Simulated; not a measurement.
**Te: density, localisation and related maps**

```cif
data_structure
_symmetry_space_group_name_H-M 'P 1'
_symmetry_Int_Tables_number 1
_cell_length_a 3.3119
_cell_length_b 3.3119
_cell_length_c 3.3119
_cell_angle_alpha 90.000
_cell_angle_beta 90.000
_cell_angle_gamma 90.000
_cell_volume 36.33
loop_
_atom_site_label
_atom_site_type_symbol
_atom_site_fract_x
_atom_site_fract_y
_atom_site_fract_z
_atom_site_occupancy
Te1 Te 0.00000 0.00000 0.00000 1
```

Space group Pm-3m; set up as Te, simple cubic; a generated structure, not necessarily the stable one; changed on purpose from its base cell (volume × 1.12); computed pressure about −5 GPa in this cell.

The calculation used an electronic-structure code, DFT, r2SCAN, plane waves (500 eV) with PAW, scalar-relativistic.

Core electrons are frozen (PAW), and the valence fields are smoothed inside the atomic spheres.

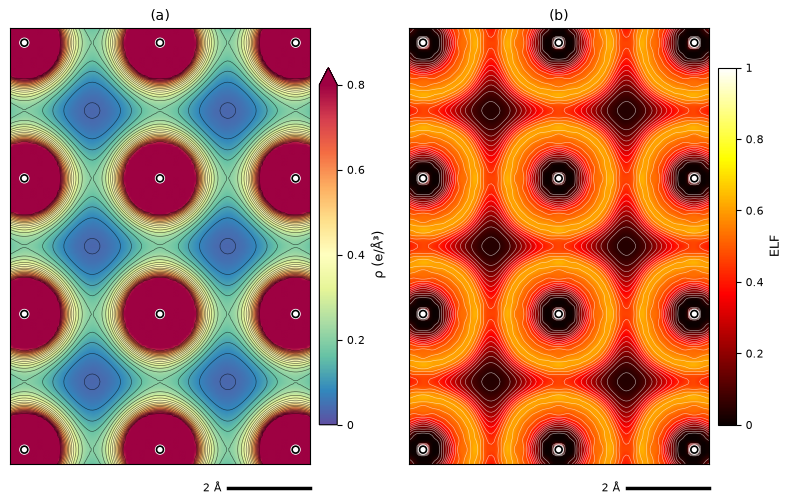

Figure 1. (a) valence pseudo-density; (b) electron localisation function on the (100) plane of the conventional cell. Circles mark the nuclei in the plane (Te).

Interpret the plot.

The section cuts through Te sites.
Te–Te (3.31 Å): ρ at the midpoint is about 0.2 e/Å³; the ELF peaks at about 0.65 between the atoms.
Between the atoms the lowest density in this plane is 0.04 e/Å³.

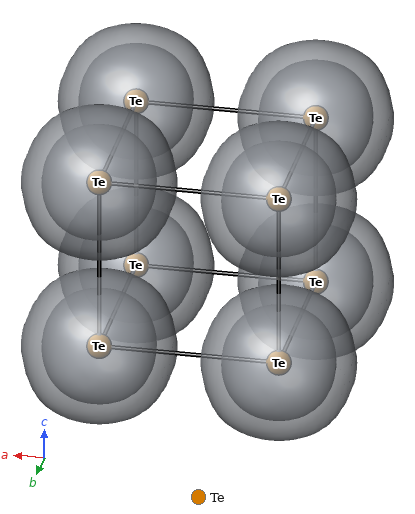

Figure 2. Isosurface of the ELF at 0.55 (grey), seen at an oblique angle. Core shells and regions of very low density are left out. Sticks mark near contacts.

Where are the electrons localised?

The surface consists of one region wrapped around Te (its valence shell), counted in one cell of 1 atoms. Regions shared between cells count once.

Metal or insulator at this level of theory?

It has no gap at the Fermi level in this calculation.

Timing: the r2SCAN equation of state behind this took 6.4 s of wall time on one thread of Intel Xeon Platinum 8259CL (Skylake/Cascade Lake). Launch command: `dft run input.yaml --threads 1 --pin off --max-ram 3584MiB --backend cpu --events-out ev --progress --plain --runs-dir out`. The host was shared with other jobs. The program was a development build.
